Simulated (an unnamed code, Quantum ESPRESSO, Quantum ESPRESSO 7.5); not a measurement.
## honeycomb CdS, layer by layer

Wanted: polarisability and band edges of honeycomb CdS, layer by layer.

Program: Quantum ESPRESSO 7.5. Level of theory: plane-wave DFT, PBE, SG15 norm-conserving pseudopotentials (geometry by the unnamed code with PAW datasets; geometry under PBE and PBE-D3(BJ)). Results are calculated unless marked as measured.

## Step 1: The structure

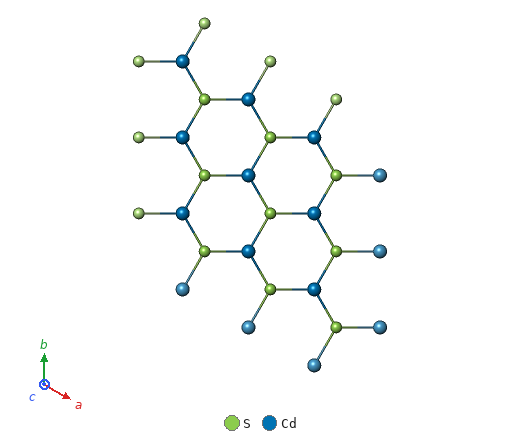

The starting structure, seen from above (sulfur green, cadmium blue). 3×3×1 cells are drawn. Some periodic images of atoms are drawn too.

The cell holds 2 atoms: 1 S and 1 Cd. Cell: a = 4.250 Å, b = 4.250 Å, c = 17.000 Å, α = 90.0°, β = 90.0°, γ = 120.0°. It derives from CdS. Vacuum lies along c.

This sheet is a model structure: its symmetry is held, and its stability is not tested here.

## Step 2: Geometry from the unnamed code, 1 layer

A relaxation in the unnamed code fixes the structure of this slab for the runs on it.

File input.yaml:

```yaml
crystal:
  lattice:
    - [4.25, 0.0, 0.0]
    - [-2.125, 3.6806079661, 0.0]
    - [0.0, 0.0, 17.0]
  atoms:
    - { symbol: S, position: [0.6666666667, 0.3333333333, 0.5] }
    - { symbol: Cd, position: [0.3333333333, 0.6666666667, 0.5] }
kpoints:
  mp_grid: { grid: [6, 6, 1] }
hamiltonian:
  xc: pbe
scf:
  occupations: { method: fermi_dirac, width: 0.05 }
  convergence: { dr2_threshold: 1.0e-08 }
efield:
  axis: 3
  dipole_correction: true
  ramp_position: 0.97
  ramp_width: 0.04
relax:
  f_tol: 0.01
  cell: { fix: [c, alpha, beta] }
output:
  write_potential: true
  write_density: true
  volumetric_format: npy
```

Command:

```sh
$ dft run input.yaml --threads 4 --pin off --max-ram 8192MiB --backend cpu --events-out ev --progress --plain --runs-dir out
```

Numbers of over 12 decimals in the logs are rounded to 6 here.

Log:

```text
Warning: relax.cell: scf.convergence.dr2_threshold = 1e-8 eV is looser than the 2e-10 eV advised for a relaxation that steers and ends on the stress (1e-10 eV for each atom of the cell: 2). What an SCF threshold leaves in a stress goes as its square root, and in the free energy as the threshold itself, and one threshold admits the most on a small cell: [figures from the program's tests cut] Set scf.convergence.dr2_threshold to 2e-10 eV or tighter. The threshold is an SCF's pass mark: one that does not reach it within its budget of iterations ends unconverged, or closes short of it on a stop that the run arms, and scf.convergence.dr2_threshold's page says what that costs each kind of run
Engine: dft, aarch64-unknown-linux-gnu
Pseudopotentials: kind: paw
Pseudopotential: S, paw, valence charge 6, recommended cutoff 420 eV (normal), S.paw
Pseudopotential: Cd, paw, valence charge 20, recommended cutoff 420 eV (normal), Cd.paw
Functional definition: PBE
  parameter kappa = 0.804
  parameter beta = 0.066725
  exchange = pbe_x(kappa = kappa, mu = beta*pi^2/3)
  correlation = pbe_c(beta = beta)
Crystal: 2 atoms, lattice volume = 265.924 Å³
Basis set: ecut = 420 eV, 5211 PW (Γ), exchange–correlation on 60×60×240 points (8 copies of the dense FFT grid, shifted against one another)
Bands: 17, of which v1, the nominal top of the filled ones, is band 13 counted from 1 (12 counted from 0)
Symmetry: 6 space group operations
k-points: 7 of 36 (time reversal used)
Non-local potential: S, projectors of the file, l = 0: 2, l = 1: 2, l = 2: 2
Non-local potential: Cd, projectors of the file, l = 0: 3, l = 1: 2, l = 2: 2, l = 3: 1
PAW form: soft (Blöchl's): semilocal exchange-correlation on the pseudo side does not see the compensation charge
PAW one-centre angular grid: S, 110 points (default); XC on 64 Gauss nodes
PAW one-centre angular grid: Cd, 590 points (default); XC on 64 Gauss nodes
Initial density: superposition of atomic densities (neutral atoms: chi_scale 0, normalization atom), corrected by the library's trained network
Initial wavefunctions: pseudopotential atomic-orbital guess
Functional: x = pbe(κ = 0.804, μ = 0.219515), c = pbe(β = 0.066725)
SCF iter   1: F=—  HF=-9157.327366 eV  |F-HF|=—  |Δ(HF+E_count)|=         —  Δρ=8.15e-4  dr2=1.96e-3  ethr=1.77e-3  p=0.000 e·Å  D=1.95e-5 V/Å  ΔV_dip=-0.00 eV  dr2_dipole=3.35e-8  V_vac-E_F(+/−)=4.79/4.79 eV  ⟨swp⟩=7.1  Hψ=693  notcnv=0
efield: sawtooth ramp at fractional position 0.9700 (set: `efield.ramp_position`, or a place that a band, a saddle search or an elastic batch's reference lends), width 0.0400; the density the first Hamiltonian is built on has a dipole p = 0.000 e·Å; the dipole correction subtracts the counter field D = 1.95e-5 V/Å, which shifts the + side's vacuum level by -0.00 eV against the − side's; the planar-averaged density in the ramp window peaks in size at 2.6e-6 e/Å³
preconditioner: auto → Resta (q_TF=auto, 1.852 Å⁻¹)  ε∞=1.7  [insulator: Δε(μ)=1.607 eV  Ē_g=11.375 eV  σ=0.050 eV  W_gap=1.00  n_scr=28 (ndim 8)  ℏωp=9.7 eV  f_vac=0.756  D(μ)=0.00/eV (n_scr^D=0)  ε∞_Penn≈1.7  vacuum switching on, ρ_ref=9.4e-3 e/Å³]
SCF iter   2: F=—  HF=-9157.328291 eV  |F-HF|=—  |Δ(HF+E_count)|=   9.25e-4  Δρ=2.93e-4  dr2=3.71e-4  ethr=7.55e-6  p=-0.000 e·Å  D=-5.20e-5 V/Å  ΔV_dip=0.00 eV  dr2_dipole=3.27e-8  V_vac-E_F(+/−)=4.86/4.86 eV  ⟨swp⟩=2.0  Hψ=265  notcnv=0
SCF iter   3: F=—  HF=-9157.328776 eV  |F-HF|=—  |Δ(HF+E_count)|=   4.85e-4  Δρ=1.50e-4  dr2=7.39e-5  ethr=1.43e-6  p=0.000 e·Å  D=9.37e-5 V/Å  ΔV_dip=-0.00 eV  dr2_dipole=1.03e-7  V_vac-E_F(+/−)=4.92/4.93 eV  ⟨swp⟩=2.3  Hψ=212  notcnv=0
SCF iter   4: F=—  HF=-9157.328811 eV  |F-HF|=—  |Δ(HF+E_count)|=   3.50e-5  Δρ=4.20e-5  dr2=6.11e-6  ethr=2.84e-7  p=-0.000 e·Å  D=-1.73e-5 V/Å  ΔV_dip=0.00 eV  dr2_dipole=3.80e-9  V_vac-E_F(+/−)=4.93/4.93 eV  ⟨swp⟩=2.0  Hψ=174  notcnv=0
SCF iter   5: F=—  HF=-9157.328731 eV  |F-HF|=—  |Δ(HF+E_count)|=   7.98e-5  Δρ=7.90e-6  dr2=2.06e-7  ethr=2.35e-8  p=0.000 e·Å  D=3.58e-5 V/Å  ΔV_dip=-0.00 eV  dr2_dipole=1.48e-8  V_vac-E_F(+/−)=4.93/4.93 eV  ⟨swp⟩=2.1  Hψ=201  notcnv=0
SCF iter   6: F=—  HF=-9157.328731 eV  |F-HF|=—  |Δ(HF+E_count)|=   1.64e-7  Δρ=3.03e-6  dr2=4.33e-8  ethr=7.93e-10  p=-0.000 e·Å  D=-1.75e-5 V/Å  ΔV_dip=0.00 eV  dr2_dipole=3.83e-9  V_vac-E_F(+/−)=4.93/4.93 eV  ⟨swp⟩=2.0  Hψ=175  notcnv=0
SCF iter   7: F=-9157.328731 eV  HF=-9157.328731 eV  |F-HF|=4.57e-9  |Δ(HF+E_count)|=   4.48e-8  Δρ=1.25e-6  dr2=4.62e-9  ethr=3.85e-11  p=-0.000 e·Å  D=-2.30e-6 V/Å  ΔV_dip=0.00 eV  dr2_dipole=6.54e-11  V_vac-E_F(+/−)=4.93/4.93 eV  ⟨swp⟩=8.6  Hψ=698  notcnv=0
SCF 1 converged in 7 iterations: F = -9157.328731 eV  dr2 = 4.62e-9
  greatest PAW one-centre occupation: 1.000 electrons in one spin orbital (limit 2), on the Cd atom at site 1 (counted from 0), in its partial waves of l = 0
relax step   1: F+E_penalty+E_count = -9157.32873122 eV  Δ(F+E_penalty+E_count) = +0.000e0 eV  max|allowed force component| = 9.134e-6 eV/Å  Δτ_max = 0.0000 Å  P = -0.002 GPa  Ω = 265.924 Å³  fix = [c, alpha, beta]  reactions: c -0.000 GPa  (7 SCF iters, accepted)
Initial density: handed on by an earlier stage of this run
Initial wavefunctions: pseudopotential atomic-orbital guess (no wavefunctions were taken with the density)
iter 1 solved again at ethr=7.97e-7 eV; its pass at ethr=3.10e-3 eV (dr2=2.07e-4 eV) is discarded
SCF iter   1: F=—  HF=-9157.328798 eV  |F-HF|=—  |Δ(HF+E_count)|=         —  Δρ=1.49e-6  dr2=5.03e-9  ethr=7.97e-7  p=-0.000 e·Å  D=-2.30e-6 V/Å  ΔV_dip=0.00 eV  dr2_dipole=6.35e-11  V_vac-E_F(+/−)=4.93/4.93 eV  ⟨swp⟩=3.3  Hψ=988  notcnv=0
efield: sawtooth ramp at fractional position 0.9700 (set: `efield.ramp_position`, or a place that a band, a saddle search or an elastic batch's reference lends), width 0.0400; the density the first Hamiltonian is built on has a dipole p = -0.000 e·Å; the dipole correction subtracts the counter field D = -2.30e-6 V/Å, which shifts the + side's vacuum level by +0.00 eV against the − side's; the planar-averaged density in the ramp window peaks in size at 7.8e-8 e/Å³
eigensolver tolerance schedule: the retry pair's looser diagonalisation over-reported the residual by 41134.86 of it (diagonalisation noise at an unbounded share of the residual, at the tolerance the schedule requests for it); recorded, not acted on — ethr = c·dr2/N_el stays at c = 1.0e-1
preconditioner: auto → Resta (q_TF=auto, 1.852 Å⁻¹)  ε∞=1.7  [insulator: Δε(μ)=1.631 eV  Ē_g=11.368 eV  σ=0.050 eV  W_gap=1.00  n_scr=28 (ndim 8)  ℏωp=9.7 eV  f_vac=0.756  D(μ)=0.00/eV (n_scr^D=0)  ε∞_Penn≈1.7  vacuum switching on, ρ_ref=9.4e-3 e/Å³]
SCF iter   2: F=—  HF=-9157.328731 eV  |F-HF|=—  |Δ(HF+E_count)|=   6.65e-5  Δρ=8.70e-7  dr2=1.33e-9  ethr=1.94e-11  p=0.000 e·Å  D=6.14e-7 V/Å  ΔV_dip=-0.00 eV  dr2_dipole=3.83e-12  V_vac-E_F(+/−)=4.93/4.93 eV  ⟨swp⟩=12.7  Hψ=969  notcnv=0
SCF iter   3: F=-9157.328731 eV  HF=-9157.328731 eV  |F-HF|=1.24e-9  |Δ(HF+E_count)|=  9.73e-10  Δρ=3.88e-7  dr2=2.87e-10  ethr=5.12e-12  p=0.000 e·Å  D=4.90e-8 V/Å  ΔV_dip=-0.00 eV  dr2_dipole=5.47e-15  V_vac-E_F(+/−)=4.93/4.93 eV  ⟨swp⟩=5.7  Hψ=644  notcnv=0
SCF 2 converged in 3 iterations: F = -9157.328731 eV  dr2 = 2.87e-10
relax step   2: F+E_penalty+E_count = -9157.32873122 eV  Δ(F+E_penalty+E_count) = -2.341e-9 eV  max|allowed force component| = 5.839e-8 eV/Å  Δτ_max = 0.0000 Å  P = -0.002 GPa  Ω = 265.924 Å³  fix = [c, alpha, beta]  reactions: c -0.000 GPa  stress off target by 2.70e-3 GPa on what of the cell is left free  SCF on the basis re-selected at this cell (its energy is not comparable with the rows above)  (3 SCF iters)
basis re-selected at this cell: Δ(F+E_penalty+E_count) = -2.341e-9 eV, ΔP = +0.000 GPa vs the last step (what re-selecting the basis moved, of the pressure what is left beyond the Pulay correction that the steps carried, after the strain that the cell walked since its last selection, with what the two solves' SCF thresholds leave and, on support functions, any second-order correction that the steps lacked; it is no m [...]
SCF converged after 3 iterations
Free energy (F): -9157.328731 eV
Harris-Foulkes:  -9157.328731 eV  (|F-HF|=1.24e-9)
Internal energy: -9157.328731 eV  (E = F + TS)
E sigma→0 (E₀):  -9157.328731 eV
Entropy (-TS):   -0.000000 eV (-0.000 meV/atom)
Fermi energy:    -2.629091 eV
Dipole field:    D = 0.000000 V/Å  (p = 0.000000 e·Å, saw-weighted, corrected)
Work function:   Φ+ = 4.9340 eV   Φ− = 4.9340 eV
Levels:          The Fermi level and band energies are counted from a zero that moves with the ramp; work functions are not
--- Per-component energies (eV) ---
  E_band       = -770.495826
  E_kinetic    = 610.634812
  E_local      = -12756.121416  (includes V_loc(G=0)·N_el)
  E_nonlocal   = 61.761844
  E_hartree    = 6083.111239
  E_xc         = -273.016810
  E_vxc        = -307.840274  (∫ρ·V_xc dr)
  E_paw        = -4683.638263  (= ΣΔE_a)
  E_vpaw       = -545.153384  (= ΣTr[D̂ρ^β])
  E_aug_tail   = 0.000015  (compensation charges beyond the density's cutoff)
  E_efield     = 0.000000  (sawtooth field / dipole correction)
  E_vefield    = -0.000001  (∫n·V_field dr)
  E_ewald      = 1799.939847
  E_smearing   = -0.000000  (= −TS)
  E_closure    = -0.000000  (closes the sum)
  Σ components = -9157.328731   (vs F -9157.328731, Δ=0.00e0)
--- Forces (eV/Å), atoms counted from 1 ---
  atom   1  S      0.00000000     0.00000000    -0.00000007
  atom   2  Cd    -0.00000000    -0.00000000     0.00000004
  max |Σ_I F_I| component: 2.87e-8 eV/Å
--- Stress (GPa, compression-positive) ---
       -0.002701      -0.000000       0.000000
       -0.000000      -0.002701       0.000000
        0.000000       0.000000      -0.000052
  P = ⅓ Tr σ = -0.0018 GPa (-0.018 kbar)
--- Band table (eV; the first three rows and the last of 7) ---
  k-point 0: bands = [... 9 lower, -10.3872, -4.6526, -3.4670, -3.4670, -1.8358, 1.6918, 1.8677, 2.8289]
  k-point 1: bands = [... 9 lower, -10.3600, -4.7672, -4.4445, -3.8405, -0.6997, 1.7220, 2.1668, 3.0124]
  k-point 2: bands = [... 9 lower, -10.2874, -6.3507, -4.4915, -3.9727, 0.2031, 1.4604, 2.7377, 3.6637]
  k-point 6: bands = [... 9 lower, -10.0442, -6.8901, -5.8859, -3.5620, 1.2934, 1.8980, 3.8738, 4.3348]
--- Relaxed structure (1 steps of the walk, 1 accepted, 1 SCFs on fresh bases) ---
  F+E_penalty+E_count = -9157.32873122 eV   max|allowed force component| = 5.839e-8 eV/Å   (the final SCF, on the basis selected at the relaxed cell)
  cell:  # Å, volume = 265.9239 Å³
    - [4.250000, 0.0, 0.0]
    - [-2.125000, 3.680608, 0.0]
    - [0.0, 0.0, 17.0]
  atoms:
    - { symbol: S, position: [0.666667, 0.333333, 0.5] }
    - { symbol: Cd, position: [0.333333, 0.666667, 0.5] }
```

Elapsed: 3.1 s, on 4 threads of Arm Neoverse V1, shared host; peak memory 0.48 GiB; 9 s of CPU time.

Little changed from the start: no atom moved by 0.005 Å and no cell edge by 0.1 %.

Read from the output:

- free energy: -9157.3287 eV
- Fermi energy: -2.629 eV
- gap by band count: 1.631 eV
- symmetry operations: 6
- dipole along the normal: 1.99e-7 e·Å
- vacuum level at the upper face over a Fermi level inside the gap: 4.934 eV
- vacuum level at the lower face over a Fermi level inside the gap: 4.934 eV

(Part 1 of 7 ends here.)

[Logs are printed without paths, hosts, clocks, repeated set-up lines and the standing remarks that a program may print on its own settings, such as how far it seeks lower states.]

[Hosts, paths, dates, database ids (printed as entryN), source tags and the programs' standing remarks are cut or masked in the printed files.]

[Maps of the electrostatic potential energy from the unnamed code leave out the sawtooth potential of an applied field or a dipole correction, so their vacuum need not be flat; planar profiles and work functions include it.]
